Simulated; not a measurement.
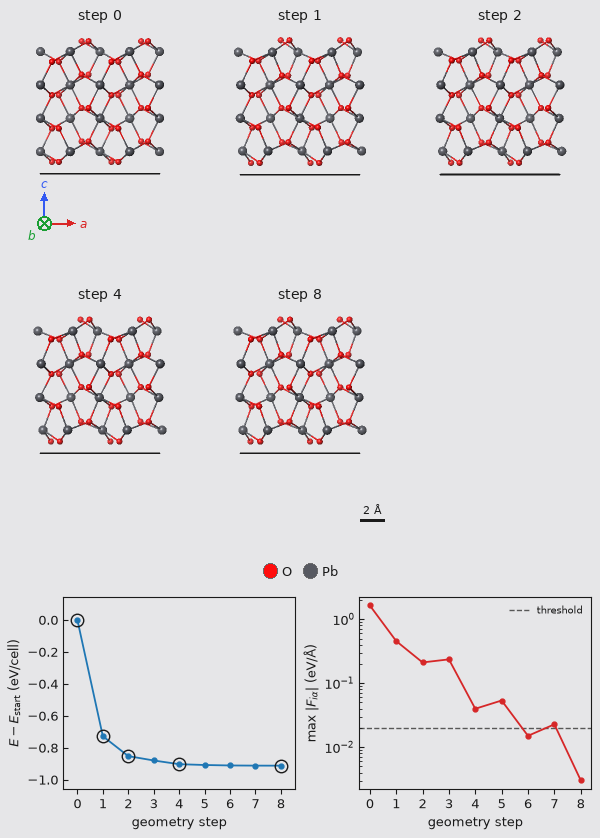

Frames of a relaxation of a slab of composition PbO2 (cut from the P4_2/mnm phase), marked on the history of the run. Style: ball-and-stick. Shown: the 2 × 1 repeat of the cell, outlined in the plane, without the vacuum, along the b axis.

The slab is the (1 0 1) face of PbO2.

Theory: DFT PBE, scalar-relativistic, plane waves, PAW.

The input:
```yaml
crystal:
  lattice:
    - [5.0826192992, 0.0, 0.0]
    - [0.0, 6.1386007489, 0.0]
    - [0.0, 0.0, 25.3061294765]
  atoms:
    - { symbol: O, position: [0.1919966893, 0.9743953277, 0.2963708854] }
    - { symbol: O, position: [0.3080033107, 0.4743953277, 0.2963708854] }
    - { symbol: Pb, position: [0.0, 0.6855456608, 0.3310602254] }
    - { symbol: Pb, position: [0.5, 0.1855456608, 0.3310602254] }
    - { symbol: O, position: [0.6919966893, 0.896695994, 0.3657495653] }
    - { symbol: O, position: [0.8080033107, 0.396695994, 0.3657495653] }
    - { symbol: O, position: [0.1919966893, 0.6599409885, 0.4089974019] }
    - { symbol: O, position: [0.3080033107, 0.1599409885, 0.4089974019] }
    - { symbol: Pb, position: [0.0, 0.3710913217, 0.4436867418] }
    - { symbol: Pb, position: [0.5, 0.8710913217, 0.4436867418] }
    - { symbol: O, position: [0.6919966893, 0.5822416548, 0.4783760817] }
    - { symbol: O, position: [0.8080033107, 0.0822416548, 0.4783760817] }
    - { symbol: O, position: [0.1919966893, 0.3454866493, 0.5216239183] }
    - { symbol: O, position: [0.3080033107, 0.8454866493, 0.5216239183] }
    - { symbol: Pb, position: [0.0, 0.0566369825, 0.5563132582] }
    - { symbol: Pb, position: [0.5, 0.5566369825, 0.5563132582] }
    - { symbol: O, position: [0.6919966893, 0.2677873157, 0.5910025981] }
    - { symbol: O, position: [0.8080033107, 0.7677873157, 0.5910025981] }
    - { symbol: O, position: [0.1919966893, 0.0310323101, 0.6342504347] }
    - { symbol: O, position: [0.3080033107, 0.5310323101, 0.6342504347] }
    - { symbol: Pb, position: [0.0, 0.7421826433, 0.6689397746] }
    - { symbol: Pb, position: [0.5, 0.2421826433, 0.6689397746] }
    - { symbol: O, position: [0.6919966893, 0.9533329765, 0.7036291146] }
    - { symbol: O, position: [0.8080033107, 0.4533329765, 0.7036291146] }
basis:
  ecutwfc: 420
kpoints:
  mp_grid: { grid: [7, 6, 1] }
hamiltonian:
  xc: pbe
scf:
  occupations: { method: gaussian, width: 0.1 }
output:
  forces: true
  eigenvalues: true
  write_density: true
  write_potential: true
  elf: true
  volumetric_format: npy
relax:
  adjacent_minimum: "off"
  f_tol: 0.02
  max_steps: 60
efield:
  axis: 3
  dipole_correction: true
  ramp_width: 0.04
```

Command:
```bash
dft run input.yaml --threads 4 --pin off --max-ram 10240MiB --backend cpu --events-out ev --progress --plain --runs-dir out
```

What happens along the run?

The largest moves relative to the structure's centre, 0.22 Å, are those of Pb3, Pb4, Pb21 and Pb22. Pb22 goes at 80° to the normal (−c side). Largest moves by element: Pb 0.22 Å, O 0.15 Å. The cell doesn't change. Among the contacts that change: O19–Pb22 2.214 → 2.386 Å, O1–Pb3 2.206 → 2.086 Å, O5–Pb10 2.206 → 2.254 Å, O17–Pb22 2.206 → 2.164 Å. Bond angles that change, for instance: O19–Pb21–O24 180.0° → 166.1°, O20–Pb21–O23 180.0° → 169.0°, O18–Pb21–O24 102.6° → 112.1°. The energy falls by 0.911 eV per cell of the calculation in 8 geometry steps. Largest force component: 1.6 eV/Å at the start, 0.003 eV/Å at the end. The run took 13 min on 4 threads of Arm Neoverse V1, on a shared host, peak memory 2.8 GiB. From step 0 to 1: Pb atoms move most (0.19 Å), energy −0.727 eV per cell of the calculation. From step 1 to 2: O atoms move most (0.06 Å), energy −0.124 eV per cell of the calculation. From step 2 to 4: O atoms move most (0.07 Å), energy −50.5 meV per cell of the calculation. From step 4 to 8: O atoms move most (0.06 Å), energy −9.3 meV per cell of the calculation.
